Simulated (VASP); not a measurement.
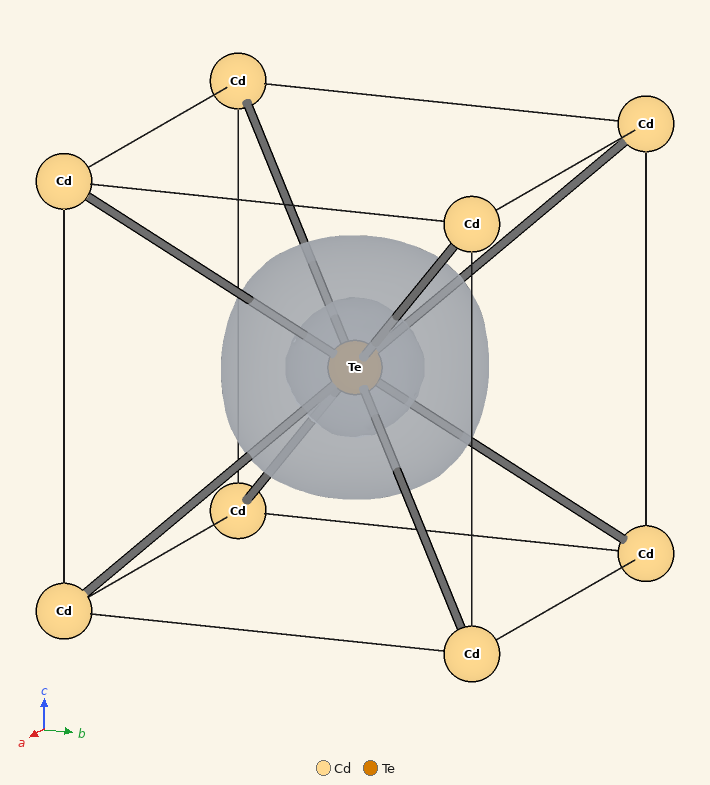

CdTe. Isosurface of the ELF at 0.8 (grey), seen slightly off an axis. Core shells and regions of very low density are left out. Sticks mark near contacts.

Space group Pm-3m; a generated structure, not necessarily the stable one.

The calculation used Kohn-Sham DFT of a periodic cell, PBE, VASP PAW PBE potentials, recommended (VASP).

```
Cd Te
1.0
     3.76108    0.00000    0.00000
     0.00000    3.76108    0.00000
     0.00000    0.00000    3.76108
Cd Te
1 1
Direct
  0.00000 0.00000 0.00000
  0.50000 0.50000 0.50000
```

Identify the bonds, lone pairs and shells in this picture.

The surface consists of one region wrapped around Te (its valence shell), counted in one cell of 2 atoms. Any copies at cell faces, edges or corners count once.

Values along the shortest contacts:
Cd–Te (3.26 Å): the ELF is about 0.35 at the midpoint and 0.15 at its lowest between the atoms.

The PBE single point behind this (2 atoms in its input) took 8 s of wall time on one MPI rank of AMD EPYC 9R45 (Zen 5). The command was `mpirun -np 1 vasp_std > vasp.out`. The host was shared with other jobs.
